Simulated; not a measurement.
## Electronic structure of ZnO4 in real space

Input file:

```
crystal:
  lattice:
    - [-2.4473655073, 2.4473655073, 2.4473655073]
    - [2.4473655073, -2.4473655073, 2.4473655073]
    - [2.4473655073, 2.4473655073, -2.4473655073]
  atoms:
    - { symbol: Zn, position: [0.0, 0.0, 0.0], spin: 0.15 }
    - { symbol: O, position: [0.5, 0.5, 0.5], spin: 1.52 }
    - { symbol: O, position: [0.5, 0.0, 0.0], spin: 1.52 }
    - { symbol: O, position: [0.0, 0.0, 0.5], spin: 1.52 }
    - { symbol: O, position: [0.0, 0.5, 0.0], spin: 1.52 }
basis:
  ecutwfc: 420
kpoints:
  mp_grid: { grid: [12, 12, 12] }
hamiltonian:
  xc: pbe
scf:
  occupations: { method: gaussian, width: 0.1 }
output:
  forces: true
  stress: true
  eigenvalues: true
  populations: true
  write_density: true
  write_potential: true
  elf: true
  volumetric_format: npy
magnetization:
  spin_polarized: true
relax:
  adjacent_minimum: "off"
  f_tol: 0.01
  max_steps: 80
  cell: { stress_tol: 0.05 }
```

Run with:

```sh
dft run input.yaml --threads 1 --pin off --max-ram 2560MiB --backend cpu --events-out ev --progress --plain --runs-dir out
```

Below, planes, directions and counts refer to the conventional cell (a = 4.90 Å, b = 4.90 Å, c = 4.90 Å, α = 90.00°, β = 90.00°, γ = 90.00°).

Space group Im-3m; a structure generated by program, which may or may not match a known phase; spin-polarised.

Method: DFT PBE, scalar-relativistic, plane waves, PAW.

Core electrons are frozen (PAW), and the valence fields are smoothed inside the atomic spheres.

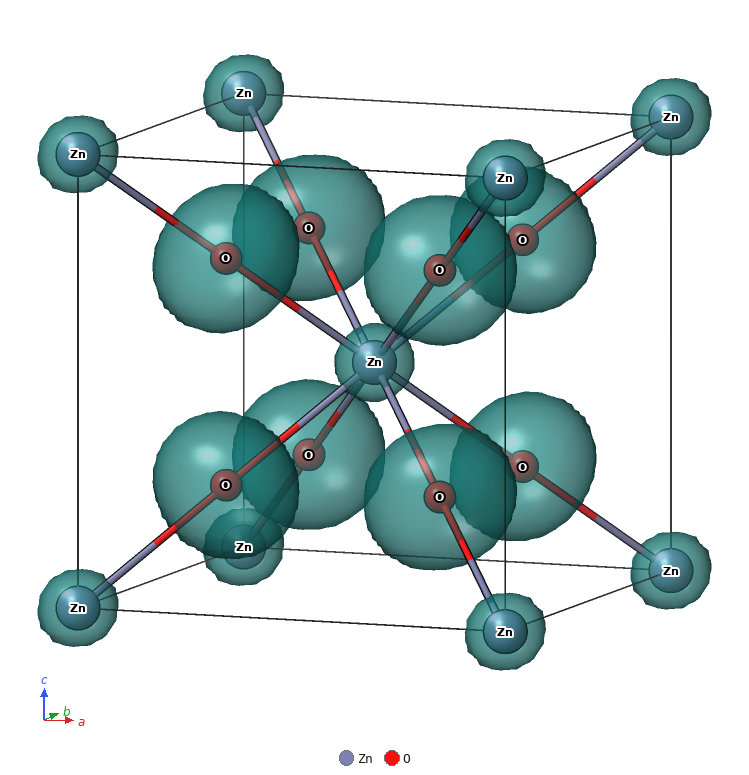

Figure 1. Isosurfaces of the spin density (up minus down) at +0.15 (teal) and −0.15 e/Å³ (pink), seen slightly off an axis. Sticks mark near contacts.

Question: Where is the spin, and how is it ordered?

Answer: The largest spin moments sit on O: +1.4 μB (×8) in one cell of 10 atoms, with smaller moments on other sites: Zn (up to +0.13 μB): parallel moments (a ferromagnetic arrangement) in this solution. The cell of the calculation (5 atoms) carries 6.0 μB of net spin moment. Only one sign reaches the isovalue.

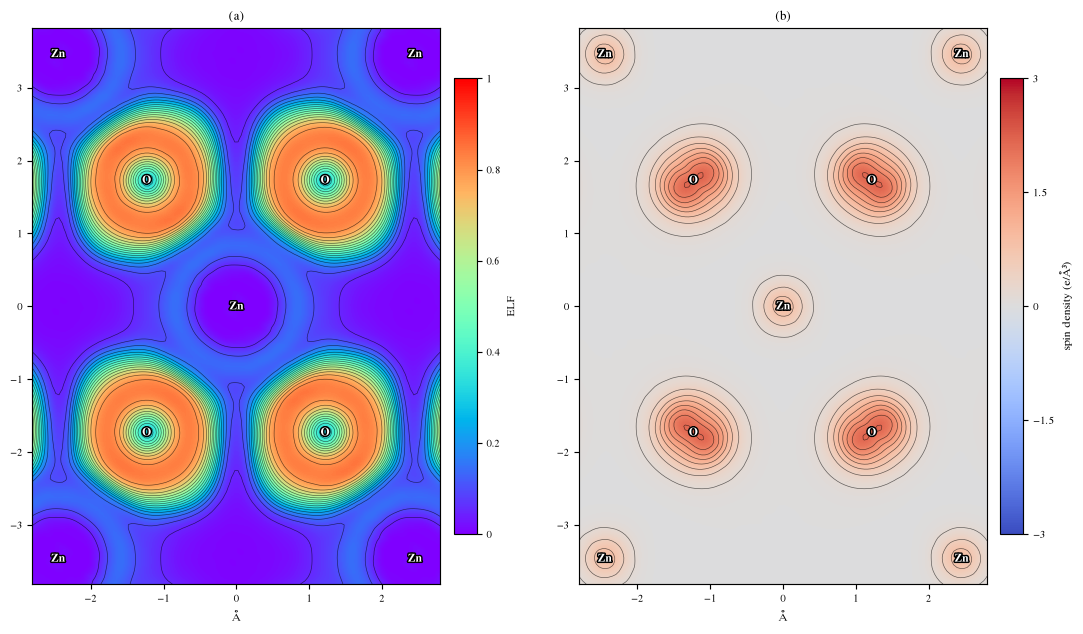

Figure 2. (a) electron localisation function; (b) spin density (up minus down) on the (11̄0) plane of the conventional cell.

Question: What do the fields say about this system?

Answer:
- The plane passes through Zn and O nuclei.
- Zn–O (2.12 Å): the ELF peaks at about 0.85 in the valence shell of O, 0.6 Å from its nucleus, and is about 0.15 at the midpoint (no shared electron pair shows on this line).
- The ELF also peaks beside O, away from the bonds: non-bonding electrons, paired or unpaired.

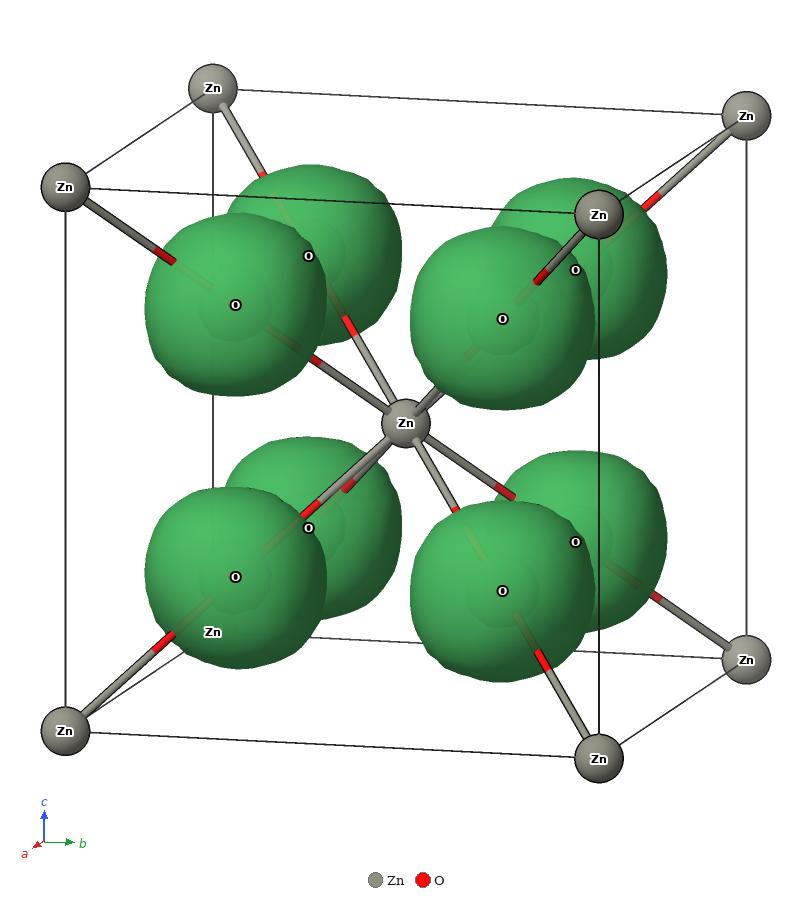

Figure 3. Isosurface of the electron localisation function at 0.7 (green), seen slightly off an axis. Only the valence region is drawn (cores and ρ < 0.01 e/Å³ removed). Sticks mark near contacts.

Question: Identify the bonds, lone pairs and shells in this picture.

Answer: At this value the surface marks out eight regions wrapped around O (the valence shell of each), counted in one cell of 10 atoms. Any copies at cell faces, edges or corners count once.

Question: Does the calculation make it a metal, or give it a gap?

Answer: It is metallic or semimetallic at this level of theory: no gap opens.

The PBE cell relaxation behind this (5 atoms in its input) took 1.8 min of wall time on one thread of AMD EPYC (Zen 3), with a peak memory of 0.49 GiB. The host was shared, and the program was a development build.
